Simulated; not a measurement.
**Density-of-states calculation, with input and output: EuS (part 2 of 2)**

The same run, continued: EuS (2 atoms in the cell); DFT PBE+U by linear response, scalar-relativistic, plane waves, PAW, spin-polarised; cutoff 420 eV, 6×6×6 k-mesh, Gaussian smearing of 0.05 eV, collinear spins. It belongs to a series of runs on one base structure; here: U by linear-response.

Geometry of the input (Å; fractional positions):
```
0.0000  2.9785  2.9785
2.9785  0.0000  2.9785
2.9785  2.9785  0.0000
Eu 0.5000  0.5000  0.5000
S  0.0000  0.0000  0.0000
```

## Log, continued
```
SCF iter   1: F=—  HF=-9670.692863 eV  |F-HF|=—  |Δ(HF+E_count)|=         —  Δρ=2.82e-1 (↑2.82e-1 ↓2.14e-1)  dr2=2.88e0  dr2_m=2.95e1  M=7.000 μB ∫|m|=7.279 μB  β_m=1.00  ethr=3.10e-3  ⟨swp⟩=5.8  Hψ=2873  notcnv=0
preconditioner: auto → none  [insulator: Δε(μ)=1.576 eV  Ē_g=13.683 eV  σ=0.050 eV  W_gap=1.00  n_scr=14 (ndim 8)  ℏωp=23.4 eV  f_vac=0.000  D(μ)=0.00/eV (n_scr^D=0)  ε∞_Penn≈3.9]
SCF iter   2: F=—  HF=-9663.897182 eV  |F-HF|=—  |Δ(HF+E_count)|=    6.80e0  Δρ=3.80e-2 (↑3.80e-2 ↓2.27e-2)  dr2=3.13e-1  dr2_m=3.91e-1  M=7.000 μB ∫|m|=7.186 μB  β_m=1.00  ethr=3.10e-3  ⟨swp⟩=3.2  Hψ=1746  notcnv=0  defer=47
SCF iter   3: F=—  HF=-9666.678528 eV  |F-HF|=—  |Δ(HF+E_count)|=    2.78e0  Δρ=1.05e-2 (↑1.05e-2 ↓4.86e-3)  dr2=5.96e-2  dr2_m=9.78e-3  M=7.000 μB ∫|m|=7.164 μB  β_m=1.00  ethr=1.36e-3  ⟨swp⟩=3.8  Hψ=1465  notcnv=0  defer=50
SCF iter   4: F=—  HF=-9669.612514 eV  |F-HF|=—  |Δ(HF+E_count)|=    2.93e0  Δρ=4.86e-3 (↑4.64e-3 ↓4.86e-3)  dr2=1.22e-2  dr2_m=6.12e-3  M=7.000 μB ∫|m|=7.152 μB  β_m=0.30  ethr=2.59e-4  ⟨swp⟩=3.4  Hψ=1321  notcnv=0  defer=51
SCF iter   5: F=—  HF=-9671.225765 eV  |F-HF|=—  |Δ(HF+E_count)|=    1.61e0  Δρ=5.15e-3 (↑4.40e-3 ↓5.15e-3)  dr2=3.24e-4  dr2_m=1.09e-2  M=7.000 μB ∫|m|=7.143 μB  β_m=0.30  ethr=5.31e-5  ⟨swp⟩=3.1  Hψ=1272  notcnv=0  defer=49
Mixer restart at iter 5: flushing history
spin-set hold released at iteration 5 (site moments contracting): the magnetisation degrees of freedom join the quasi-Newton model from the next iteration; the mixer history was flushed
SCF iter   6: F=—  HF=-9671.861144 eV  |F-HF|=—  |Δ(HF+E_count)|=   6.35e-1  Δρ=5.55e-3 (↑3.26e-3 ↓5.55e-3)  dr2=1.87e-3  dr2_m=9.21e-3  M=7.000 μB ∫|m|=7.141 μB  β_m=0.65  ethr=1.41e-6  ⟨swp⟩=3.1  Hψ=1463  notcnv=0  defer=49
SCF iter   7: F=—  HF=-9672.593491 eV  |F-HF|=—  |Δ(HF+E_count)|=   7.32e-1  Δρ=7.58e-3 (↑7.58e-3 ↓1.00e-3)  dr2=2.47e-2  dr2_m=8.08e-3  M=7.000 μB ∫|m|=7.131 μB  β_m=0.52  ethr=1.41e-6  ⟨swp⟩=4.6  Hψ=2089  notcnv=0  defer=49
SCF iter   8: F=—  HF=-9672.582864 eV  |F-HF|=—  |Δ(HF+E_count)|=   1.06e-2  Δρ=1.64e-3 (↑1.64e-3 ↓1.53e-3)  dr2=4.48e-5  dr2_m=1.20e-3  M=7.000 μB ∫|m|=7.136 μB  β_m=0.69  ethr=1.41e-6  ⟨swp⟩=3.6  Hψ=1580  notcnv=0  defer=50
SCF iter   9: F=—  HF=-9672.584149 eV  |F-HF|=—  |Δ(HF+E_count)|=   1.29e-3  Δρ=4.77e-4 (↑4.19e-4 ↓4.77e-4)  dr2=9.11e-5  dr2_m=8.60e-5  M=7.000 μB ∫|m|=7.136 μB  β_m=0.74  ethr=1.95e-7  ⟨swp⟩=2.5  Hψ=1160  notcnv=0  defer=50
SCF iter  10: F=—  HF=-9672.584199 eV  |F-HF|=—  |Δ(HF+E_count)|=   4.96e-5  Δρ=1.84e-4 (↑1.84e-4 ↓1.53e-4)  dr2=6.45e-5  dr2_m=5.41e-6  M=7.000 μB ∫|m|=7.136 μB  β_m=0.60  ethr=1.95e-7  ⟨swp⟩=2.9  Hψ=998  notcnv=0  defer=50
SCF iter  11: F=—  HF=-9672.584179 eV  |F-HF|=—  |Δ(HF+E_count)|=   2.02e-5  Δρ=3.44e-5 (↑2.14e-5 ↓3.44e-5)  dr2=7.64e-8  dr2_m=3.33e-7  M=7.000 μB ∫|m|=7.136 μB  β_m=0.70  ethr=4.35e-10  ⟨swp⟩=13.7  Hψ=5456  notcnv=0
SCF iter  12: F=-9672.584179 eV  HF=-9672.584179 eV  |F-HF|=5.58e-9  |Δ(HF+E_count)|=   2.05e-7  Δρ=3.53e-6 (↑2.95e-6 ↓3.53e-6)  dr2=2.59e-9  dr2_m=3.16e-9  M=7.000 μB ∫|m|=7.136 μB  ethr=3.32e-10  ⟨swp⟩=9.4  Hψ=3749  notcnv=0
SCF 2 converged in 12 iterations: F = -9672.584179 eV  dr2 = 2.59e-9
SCF converged after 12 iterations
Magnetization: 7.0000 μB (15.0000 up, 8.0000 down)
Absolute magnetization: 7.1362 μB (∫|ρ↑−ρ↓|, with the PAW one-centre terms)
Spin contamination: 0.0090 ħ² per cell (⟨S²⟩ above its minimum at these occupations)
Per-site moments (μB) at R_I (Å): [(6.870235312489217, 1.2286320201374998), (-0.06466487299671801, 1.2286320201374998)]
Free energy (F): -9672.584179 eV
Harris-Foulkes:  -9672.584179 eV  (|F-HF|=5.58e-9)
Internal energy: -9672.584179 eV  (E = F + TS)
E sigma→0 (E₀):  -9672.584179 eV
Fermi energy:    9.205511 eV
--- Per-component energies (eV) ---
  E_band       = -22.075912
  E_kinetic    = 458.503136
  E_local      = -2165.680188  (includes V_loc(G=0)·N_el)
  E_nonlocal   = 508.936597
  E_hartree    = 862.465602
  E_xc         = -274.923248
  E_vxc        = -291.101621  (∫ρ·V_xc dr)
  E_hubbard    = 0.129254  (on-site DFT+U / exact-exchange correction)
  E_vhub       = -24.865135  (the Hubbard potential's part of the band-sum identity)
  E_paw        = -6992.371947  (= ΣΔE_a)
  E_vpaw       = -232.802490  (= ΣTr[D̂ρ^β])
  E_aug_tail   = 0.000002  (compensation charges beyond the density's cutoff)
  E_ewald      = -2069.643386
  E_smearing   = -0.000000  (= −TS)
  E_closure    = -0.000000  (closes the sum)
  Σ components = -9672.584179   (vs F -9672.584179, Δ=0.00e0)
--- Forces (eV/Å), atoms counted from 1 ---
  atom   1  Eu     0.00000000    -0.00000000     0.00000000
  atom   2  S     -0.00000000    -0.00000000     0.00000000
  max |Σ_I F_I| component: 6.86e-29 eV/Å
--- Stress (GPa, compression-positive) ---
        1.028337      -0.000000       0.000000
        0.000000       1.028337       0.000000
       -0.000000       0.000000       1.028337
  P = ⅓ Tr σ = 1.0283 GPa (10.283 kbar)
--- Band table (eV; the first three rows and the last of 32) ---
  k-point 0 ↑: bands = ["-30.5697", "-9.3750", "-9.3750", "-9.3750", "-3.1061", "6.5802", "6.5802", "6.5802", "7.1984", "7.4032", "7.4032", "7.4032", "8.7391", "8.7391", "8.7391", "11.3114", "11.5910", "11.5910", "11.5910"]
  k-point 1 ↑: bands = ["-30.5663", "-9.4702", "-9.3815", "-9.3815", "-2.9035", "6.2380", "6.5718", "6.5718", "7.2221", "7.3642", "7.3642", "7.4046", "8.0336", "8.2473", "8.2473", "11.6806", "12.0770", "12.0770", "12.6178"]
  k-point 2 ↑: bands = ["-30.5595", "-9.6489", "-9.3945", "-9.3945", "-2.4937", "5.4329", "6.5455", "6.5455", "7.2528", "7.2923", "7.2923", "7.4071", "7.5135", "7.5971", "7.5971", "12.3306", "13.2649", "13.2649", "14.2301"]
  k-point 15 ↓: bands = ["-27.4148", "-7.3169", "-7.2160", "-7.2120", "-2.5750", "6.6504", "6.7012", "7.0448", "11.5219", "14.2435", "14.6635", "15.5814", "16.5610", "16.7386", "18.4761", "18.9345", "19.0399", "19.1697", "19.2265"]
Occupation matrices written to [file]
--- Löwdin populations: 2 sites ---
  site symbol       q [e]    m [muB]
     0     Eu     16.6746     7.0811
     1      S      6.2965    -0.0871
  spilling = 0.001253 (of n_electrons = 23.000000)
--- Occupation matrices: 1 shell (run DFT+U table (all-electron-ortho-atomic); ε = 6.62e-4) ---
  Eu0 f_4F: site group Oh (m-3m)
  Eu0 f_4F up     Tr n = 6.9762  λ = 0.995 0.995 0.995 0.998 0.998 0.998 0.998  [3× z3 0.33 (T1u 1.00) T1u(1.00) | 4× z(x2-y2) 0.25 (T2u 0.75) T2u(0.75)]
  Eu0 f_4F dn     Tr n = 0.0122  λ = 0.000 0.001 0.001 0.001 0.003 0.003 0.003  [xyz 1.00 (A2u 1.00) A2u(1.00) | 3× z(x2-y2) 0.33 (T2u 1.00) T2u(1.00) | 3× z3 0.33 (T1u 1.00) T1u(1.00)]
  Tr n, λ and their labels are of the run-group-symmetrised matrices; stabiliser: 48 of 96 elements of G0×{1,Θ} (closed), max defect 3.9e-15 at τ = 1.4e-4
```

## File populations.tsv
```
# site	symbol	l	j	q_up	q_dn
# orbitals = lowdin
# n_electrons = 23.000000
# spilling = 0.001253
# projection_atom_Eu: [Kr 4d10] 4f7 5s2 5p6 5d0 6s2
# projection_atom_S: [Ne] 3s2 3p4
0	Eu	0_5S	-	0.975924	0.978535
0	Eu	0_6S	-	0.190805	0.176321
0	Eu	1_5P	-	2.991427	2.986101
0	Eu	2_5D	-	0.740549	0.639131
0	Eu	3_4F	-	6.979175	0.016681
1	S	0_3S	-	0.793060	0.798863
1	S	1_3P	-	2.311639	2.392980
```

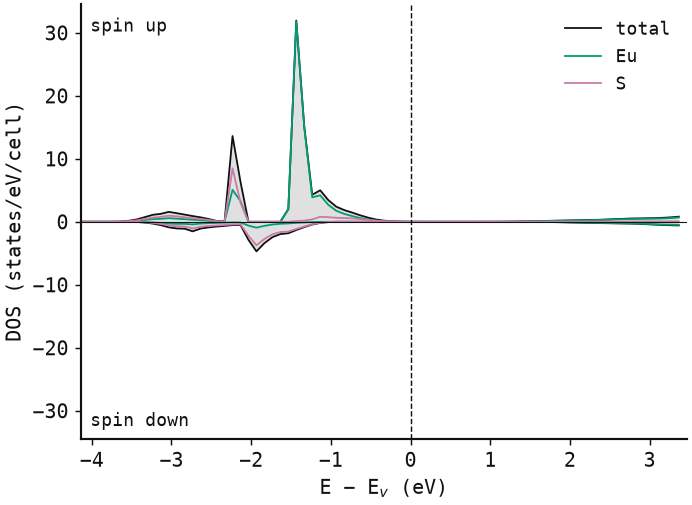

Density of states (projected on Löwdin-orthogonalised atomic shells), with energies from the valence-band top. There is a gap of 0.93 eV on the k-point mesh.

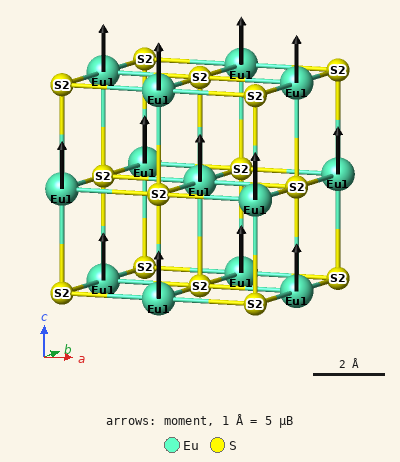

Magnetic moments of the sites as black arrows (ball-and-stick view of the cell 4 times as large as that of the calculation, set on its symmetry axes, seen slightly off an axis; atoms are numbered from 1 in the order of the input); small moments hardly show. The run is collinear, so the axis drawn is arbitrary. Site moments: Eu1 (6.87 μB); S2 (−0.06 μB). They are counted near the atoms and needn't add up to the moment of the cell.

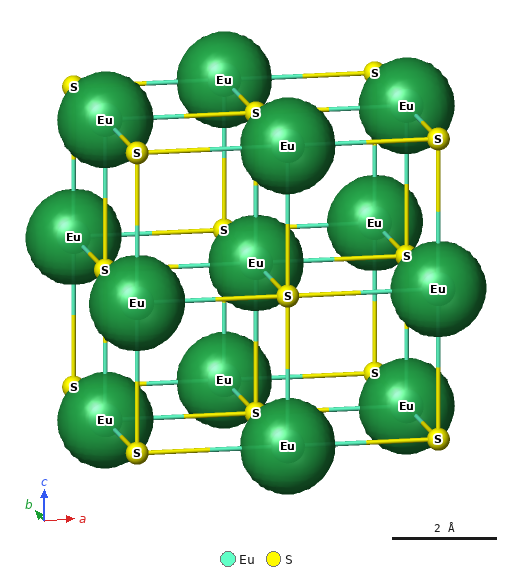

Isosurfaces of the spin density at +0.2 (green) and −0.2 e/Å³ (red), seen slightly off an axis. Sticks mark near contacts. The outline is the cell set on symmetry axes. The cell of the calculation (2 atoms) carries 7.0 μB net. Only one sign reaches the isovalue. In a PAW calculation such maps are meaningful between the atoms, not at the nuclei.

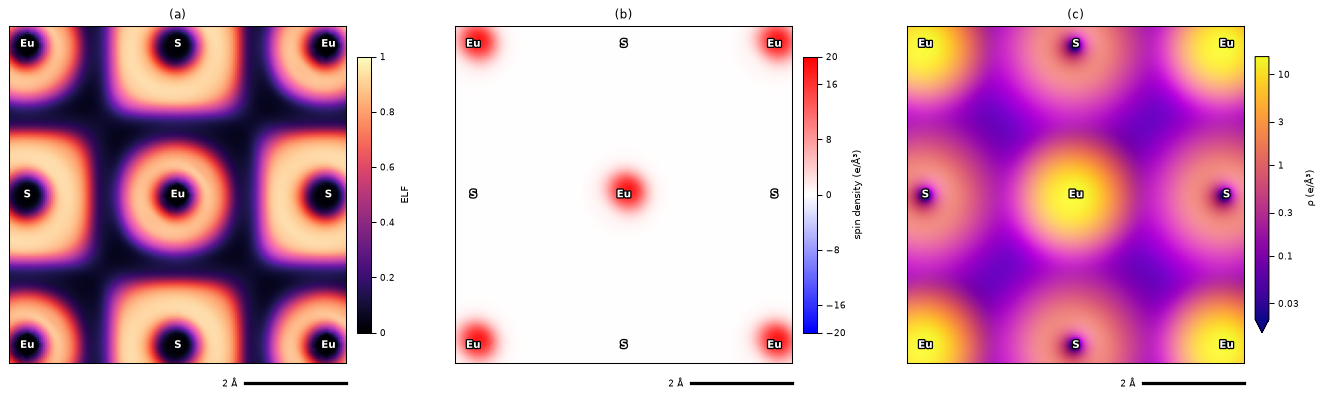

(a) ELF; (b) magnetisation density (up minus down); (c) valence electron density on the (010) plane of the conventional cell. Atoms in the plane: Eu and S. Eu–S (2.98 Å): ρ at the midpoint is about 0.2 e/Å³; the ELF peaks at about 0.85 in the valence shell of S, 0.9 Å from its nucleus, and drops to about 0.10 between the two atoms (ionic bonding with no shared pair). Away from the nuclei the density in this plane falls to 0.05 e/Å³ at its lowest. The strong features right at Eu lie inside the PAW spheres (semicore, d or f shells) and say nothing about bonding. The cell of the calculation (2 atoms) carries 7.0 μB net.

## Results in brief

| quantity | value |
| --- | --- |
| outcome | converged |
| space group (tolerance 0.01 Å) | Fm-3m (225) |
| electrons treated | 23 |
| free energy | −9672.5842 eV |
| Fermi energy | 9.206 eV |
| gap on the k-point mesh | 0.93 eV |
| net moment of the cell | 7.00 μB |
| integrated absolute moment | 7.14 μB |
| pressure | 1.03 GPa |
| largest force (length of the vector) | under 0.001 eV/Å |
| hardware | 4 threads of Arm Neoverse V2, 24 GiB of memory available, shared host |
| wall time | 9.5 s (CPU time 34 s) |
| peak memory | 0.57 GiB |

## Notes

Warnings of the run: the SCF threshold is looser than advised for the printed stress. DFT+U on an f shell has many self-consistent states, and spin–orbit coupling is left out here.
